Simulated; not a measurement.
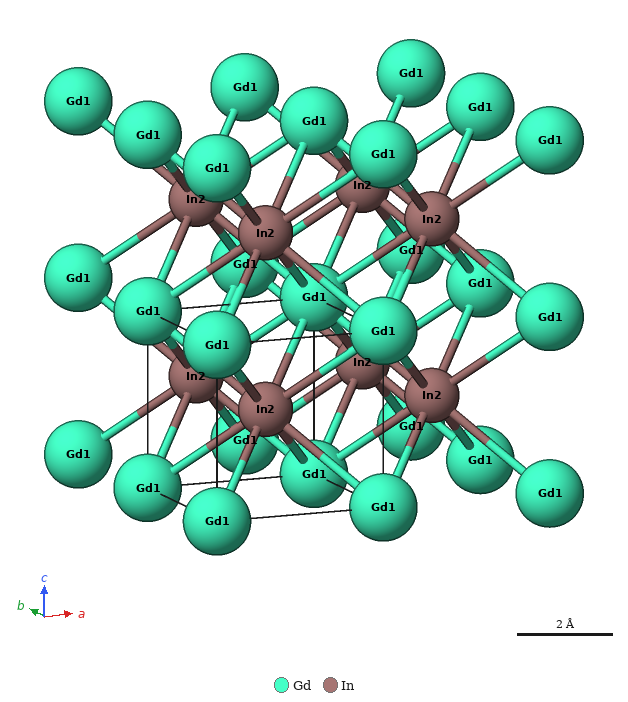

The input geometry (ball-and-stick view of the cell of the calculation, repeated 2 × 2 × 2, seen slightly off an axis; atoms are numbered from 1 in the order of the input). Near neighbours in the crystal (not all of them lie inside the picture): Gd has 8 In at 3.32 Å; In has 8 Gd at 3.32 Å.

# Density-of-states calculation of GdIn (part 1 of 2)

System: GdIn (2 atoms in the cell).
Method: DFT PBE+U by linear response, scalar-relativistic, plane waves, PAW, spin-polarised.

It belongs to a series of runs on one base structure; here: U by linear-response. Figures and captions count atoms from 1; the log counts them from 0 in places.

## What the program printed
```
Warning: output.stress: scf.convergence.dr2_threshold = 1e-7 eV (the SCF's general default) is looser than the 2e-10 eV advised for a printed stress (1e-10 eV for each atom of the cell: 2). What an SCF threshold leaves in a stress goes as its square root, and in the free energy as the threshold itself, and one threshold admits the most on a small cell: of the crystals measured, under no hybrid functional and no lock of the moments, on runs that ended without the residual-converged pass, on stresses that held no estimate of that error, the worst erred by over 100 MPa in a component at 1e-7 eV an atom and by under 5 at 1e-10. Set scf.convergence.dr2_threshold to 2e-10 eV or tighter. The threshold is an SCF's pass mark: one that does not reach it within its budget of iterations ends unconverged, or closes short of it on a stop that the run arms, and scf.convergence.dr2_threshold's page says what that costs each kind of run
Engine: dft, aarch64-unknown-linux-gnu
Pseudopotentials: kind: paw
Pseudopotential: Gd, paw, valence charge 18, recommended cutoff 420 eV (normal), Gd.paw
Pseudopotential: In, paw, valence charge 13, recommended cutoff 420 eV (normal), In.paw
Functional definition: PBE
  parameter kappa = 0.804
  parameter beta = 0.06672455060314922
  exchange = pbe_x(kappa = kappa, mu = beta*pi^2/3)
  correlation = pbe_c(beta = beta)
davidson cushion auto → off  (block headroom 4 ≥ Hubbard manifold empty extent 4; pin scf.eigensolver.cushion to override)
LR-U cycle 1: input U_eff = [0.000] eV
Crystal: 2 atoms, lattice volume = 56.182 Å³
Basis set: ecut = 420 eV, 1045 PW (Γ), exchange–correlation on 54×54×54 points (8 copies of the dense FFT grid, shifted against one another)
Bands: 23, of which v1, the nominal top of the filled ones, is band 16 counted from 1 (15 counted from 0)
Symmetry: 48 space group operations
Space group: Pm-3m (ITA 221), of the structure as read, at distance tolerance 3.8e-5 Å
Magnetic group: BNS 221.92 (UNI 1594), of the structure as read, at distance tolerance 3.8e-5 Å
k-points: 20 of 216
Non-local potential: Gd, projectors of the file, l = 0: 3, l = 1: 2, l = 2: 2, l = 3: 3
Non-local potential: In, projectors of the file, l = 0: 2, l = 1: 2, l = 2: 2, l = 3: 2
PAW form: soft (Blöchl's): semilocal exchange-correlation on the pseudo side does not see the compensation charge
PAW one-centre angular grid: Gd, 590 points (default); XC on 64 Gauss nodes
PAW one-centre angular grid: In, 590 points (default); XC on 64 Gauss nodes
Initial density: superposition of atomic densities (chi_scale 0.1, normalization cell)
Starting moments: Σ|m| = 7 μB on 1 of 2 sites
Initial wavefunctions: pseudopotential atomic-orbital guess
Functional: x = pbe(κ = 0.804, μ = 0.2195149727645171), c = pbe(β = 0.06672455060314922)
iter 1 solved again at ethr=3.14e-3 eV; its pass at ethr=1.00e-1 eV (dr2=9.72e-1 eV) is discarded
SCF iter   1: F=—  HF=-14928.496047 eV  |F-HF|=—  |Δ(HF+E_count)|=         —  Δρ=2.19e-1 (↑1.80e-1 ↓2.19e-1)  dr2=1.00e0  dr2_m=2.04e1  M=7.547 μB ∫|m|=7.592 μB  β_m=1.00  ethr=3.14e-3  ⟨swp⟩=4.5  Hψ=4514  notcnv=0
preconditioner: auto → Kerker (q_TF=auto, 2.471 Å⁻¹)  [metal: Δε(μ)=0.038 eV  Ē_g=11.929 eV  σ=0.050 eV  W_gap=0.40  n_scr=18 (ndim 8)  ℏωp=26.7 eV  f_vac=0.000  D(μ)=3.77/eV (n_scr^D=32)]
spin=Collinear: Kerker preconditioning applied to the charge; magnetization (m = ρ↑ − ρ↓) channel mixes plain (no charge-response kernel on spin).
SCF iter   2: F=—  HF=-14924.856099 eV  |F-HF|=—  |Δ(HF+E_count)|=    3.64e0  Δρ=1.75e-2 (↑1.15e-2 ↓1.75e-2)  dr2=2.86e-1  dr2_m=5.07e-2  M=6.973 μB ∫|m|=7.029 μB  β_m=0.30  ethr=3.14e-3  ⟨swp⟩=4.1  Hψ=2547  notcnv=0
SCF iter   3: F=—  HF=-14928.211692 eV  |F-HF|=—  |Δ(HF+E_count)|=    3.36e0  Δρ=3.12e-2 (↑6.49e-3 ↓3.12e-2)  dr2=5.95e-1  dr2_m=1.29e-1  M=7.257 μB ∫|m|=7.369 μB  β_m=1.00  ethr=9.23e-4  ⟨swp⟩=3.9  Hψ=2492  notcnv=0  defer=2
SCF iter   4: F=—  HF=-14929.335348 eV  |F-HF|=—  |Δ(HF+E_count)|=    1.12e0  Δρ=1.01e-2 (↑1.01e-2 ↓7.62e-3)  dr2=2.17e-1  dr2_m=1.54e-3  M=7.123 μB ∫|m|=7.282 μB  β_m=0.30  ethr=9.23e-4  ⟨swp⟩=2.9  Hψ=1881  notcnv=0  defer=1
iter 5 solved again at ethr=3.79e-5 eV; its pass at ethr=7.01e-4 eV (dr2=1.17e-2 eV) is discarded
SCF iter   5: F=—  HF=-14930.196572 eV  |F-HF|=—  |Δ(HF+E_count)|=   8.61e-1  Δρ=4.43e-3 (↑4.31e-3 ↓4.43e-3)  dr2=1.08e-2  dr2_m=8.23e-3  M=7.039 μB ∫|m|=7.196 μB  β_m=0.30  ethr=3.79e-5  ⟨swp⟩=5.1  Hψ=4277  notcnv=0  defer=1
SCF iter   6: F=—  HF=-14930.628739 eV  |F-HF|=—  |Δ(HF+E_count)|=   4.32e-1  Δρ=5.23e-3 (↑2.50e-3 ↓5.23e-3)  dr2=5.40e-3  dr2_m=6.39e-3  M=7.021 μB ∫|m|=7.179 μB  β_m=0.30  ethr=3.49e-5  ⟨swp⟩=4.0  Hψ=2642  notcnv=0  defer=1
SCF iter   7: F=—  HF=-14930.839454 eV  |F-HF|=—  |Δ(HF+E_count)|=   2.11e-1  Δρ=2.22e-3 (↑1.85e-3 ↓2.22e-3)  dr2=9.96e-4  dr2_m=1.88e-3  M=7.032 μB ∫|m|=7.196 μB  β_m=1.00  ethr=1.74e-5  ⟨swp⟩=3.1  Hψ=2511  notcnv=0
SCF iter   8: F=—  HF=-14930.946425 eV  |F-HF|=—  |Δ(HF+E_count)|=   1.07e-1  Δρ=1.41e-3 (↑3.54e-4 ↓1.41e-3)  dr2=1.86e-3  dr2_m=2.07e-4  M=7.018 μB ∫|m|=7.195 μB  β_m=1.00  ethr=3.21e-6  ⟨swp⟩=3.9  Hψ=2554  notcnv=0
SCF iter   9: F=—  HF=-14930.992397 eV  |F-HF|=—  |Δ(HF+E_count)|=   4.60e-2  Δρ=9.75e-4 (↑7.58e-4 ↓9.75e-4)  dr2=1.60e-3  dr2_m=1.24e-5  M=7.012 μB ∫|m|=7.193 μB  β_m=1.00  ethr=3.21e-6  ⟨swp⟩=3.4  Hψ=2157  notcnv=0
SCF iter  10: F=—  HF=-14931.017456 eV  |F-HF|=—  |Δ(HF+E_count)|=   2.51e-2  Δρ=3.53e-4 (↑2.90e-4 ↓3.53e-4)  dr2=2.34e-4  dr2_m=1.80e-6  M=7.010 μB ∫|m|=7.192 μB  β_m=0.30  ethr=3.21e-6  ⟨swp⟩=3.8  Hψ=2175  notcnv=0
Mixer restart at iter 10: flushing history
spin-set hold released at iteration 10 (site moments contracting): the magnetisation degrees of freedom join the quasi-Newton model from the next iteration; the mixer history was flushed
SCF iter  11: F=—  HF=-14931.030359 eV  |F-HF|=—  |Δ(HF+E_count)|=   1.29e-2  Δρ=3.03e-4 (↑2.01e-4 ↓3.03e-4)  dr2=1.53e-4  dr2_m=3.84e-6  M=7.010 μB ∫|m|=7.193 μB  β_m=0.65  ethr=7.54e-7  ⟨swp⟩=3.5  Hψ=2156  notcnv=0
SCF iter  12: F=—  HF=-14931.043505 eV  |F-HF|=—  |Δ(HF+E_count)|=   1.31e-2  Δρ=7.31e-4 (↑2.26e-4 ↓7.31e-4)  dr2=5.24e-4  dr2_m=3.67e-5  M=7.014 μB ∫|m|=7.200 μB  β_m=0.60  ethr=4.93e-7  ⟨swp⟩=4.1  Hψ=2477  notcnv=0  defer=1
SCF iter  13: F=—  HF=-14931.043450 eV  |F-HF|=—  |Δ(HF+E_count)|=   5.46e-5  Δρ=3.56e-4 (↑6.03e-5 ↓3.56e-4)  dr2=6.35e-5  dr2_m=1.31e-5  M=7.009 μB ∫|m|=7.193 μB  β_m=0.52  ethr=4.93e-7  ⟨swp⟩=3.7  Hψ=2249  notcnv=0
SCF iter  14: F=—  HF=-14931.043417 eV  |F-HF|=—  |Δ(HF+E_count)|=   3.28e-5  Δρ=1.27e-4 (↑2.65e-5 ↓1.27e-4)  dr2=4.77e-6  dr2_m=2.37e-6  M=7.010 μB ∫|m|=7.194 μB  β_m=0.76  ethr=2.05e-7  ⟨swp⟩=2.6  Hψ=1745  notcnv=0
SCF iter  15: F=—  HF=-14931.043417 eV  |F-HF|=—  |Δ(HF+E_count)|=   5.98e-7  Δρ=8.75e-5 (↑1.35e-5 ↓8.75e-5)  dr2=3.06e-6  dr2_m=9.74e-7  M=7.010 μB ∫|m|=7.194 μB  β_m=0.88  ethr=1.54e-8  ⟨swp⟩=4.0  Hψ=1898  notcnv=0
SCF iter  16: F=—  HF=-14931.043417 eV  |F-HF|=—  |Δ(HF+E_count)|=   1.06e-7  Δρ=1.51e-5 (↑5.68e-6 ↓1.51e-5)  dr2=1.84e-7  dr2_m=1.48e-8  M=7.010 μB ∫|m|=7.194 μB  β_m=0.85  ethr=9.86e-9  ⟨swp⟩=2.9  Hψ=1738  notcnv=0
SCF iter  17: F=—  HF=-14931.043417 eV  |F-HF|=—  |Δ(HF+E_count)|=   1.60e-8  Δρ=2.76e-6 (↑7.72e-7 ↓2.76e-6)  dr2=4.69e-9  dr2_m=1.04e-9  M=7.010 μB ∫|m|=7.194 μB  β_m=0.93  ethr=5.95e-10  ⟨swp⟩=4.4  Hψ=2111  notcnv=0
SCF iter  18: F=—  HF=-14931.043417 eV  |F-HF|=—  |Δ(HF+E_count)|=   5.15e-9  Δρ=9.29e-7 (↑5.14e-7 ↓9.29e-7)  dr2=7.72e-10  dr2_m=1.53e-10  M=7.010 μB ∫|m|=7.194 μB  β_m=0.96  ethr=1.51e-11  ⟨swp⟩=4.5  Hψ=2009  notcnv=0
SCF iter  19: F=—  HF=-14931.043417 eV  |F-HF|=—  |Δ(HF+E_count)|=   1.00e-9  Δρ=1.90e-7 (↑1.90e-7 ↓1.22e-7)  dr2=2.27e-11  dr2_m=7.44e-12  M=7.010 μB ∫|m|=7.194 μB  β_m=0.98  ethr=2.49e-12  ⟨swp⟩=4.6  Hψ=2170  notcnv=0
SCF iter  20: F=-14931.043417 eV  HF=-14931.043417 eV  |F-HF|=7.28e-12  |Δ(HF+E_count)|=  4.37e-11  Δρ=8.59e-8 (↑8.59e-8 ↓7.02e-8)  dr2=8.82e-12  dr2_m=1.42e-12  M=7.010 μB ∫|m|=7.194 μB  ethr=1.00e-12  ⟨swp⟩=3.2  Hψ=1619  notcnv=0
SCF 1 converged in 20 iterations: F = -14931.043417 eV  dr2 = 8.82e-12
  greatest PAW one-centre occupation: 0.999 electrons in one spin orbital (limit 2), on the Gd atom at site 0 (counted from 0), in its partial waves of l = 0
LR-U reference ψ shed before the perturbed-orbit SCFs — 0.01 GiB of wavefunction and exchange-operator storage released
NSCF: frozen V_eff on 20 k-points
NSCF: frozen V_eff on 80 k-points
DFPT response loops at q = (0, 0, -0.5) (fractional): preconditioner auto → Kerker (q_TF=auto, 2.471 Å⁻¹) (partly filled bands, converged f_vac=0.000); β = 1.00, the filter's whole step (`scf.mixing.beta` (0.30) is not read by the response loops under this deck's `scf.mixing.preconditioner`; to damp them name `kerker` or `kerker_dos`, under which they read `scf.mixing.beta`, and type it under 1.00, their step now; both keys bind the ground state too); Broyden in place of MSR1
NSCF: frozen V_eff on 80 k-points
DFPT response loops at q = (0, -0.5, -0.5) (fractional): mixed as the last ones told, above
NSCF: frozen V_eff on 20 k-points
DFPT response loops at q = (0, 0, 0) (fractional): mixed as the last ones told, above
NSCF: frozen V_eff on 40 k-points
DFPT response loops at q = (-0.5, -0.5, -0.5) (fractional): mixed as the last ones told, above
LR-U cycle 1: largest |computed − input| of the U and V asked for = 4.5021 eV
LR-U result after 1 cycle(s), on the 2×2×2 q mesh at shift [0, 0, 0]:
  orbit [0]: n₀ = 7.1818, χ₀ = -0.4611 eV⁻¹, χ = -0.1496 eV⁻¹, U = 4.502 eV (written back: yes)
  q = [0.0000, 0.0000, 0.0000], weight 0.1250: sites [0] shifted on 20 pairs of k-points with 23 bands, 7 passes, the loops' stops and last bands leave some 4.6e-5 eV⁻¹ in χ
  q = [0.0000, 0.0000, -0.5000], weight 0.3750: sites [0] shifted on 40 pairs of k-points with 23 bands, 7 passes, the loops' stops and last bands leave some 6.9e-5 eV⁻¹ in χ
  q = [0.0000, -0.5000, -0.5000], weight 0.3750: sites [0] shifted on 40 pairs of k-points with 23 bands, 8 passes, the loops' stops and last bands leave some 5.5e-5 eV⁻¹ in χ
  q = [-0.5000, -0.5000, -0.5000], weight 0.1250: sites [0] shifted on 20 pairs of k-points with 23 bands, 7 passes, the loops' stops and last bands leave some 5.1e-5 eV⁻¹ in χ
```

Cost: the run behind this (2 atoms in its input) took 22 s on 4 threads of Arm Neoverse V1. Launch command: `dft run input.yaml --threads 4 --pin off --max-ram 6144MiB --backend cpu --events-out ev --progress --plain --runs-dir out`. The host was shared, so the time is rough. The program was a development build.
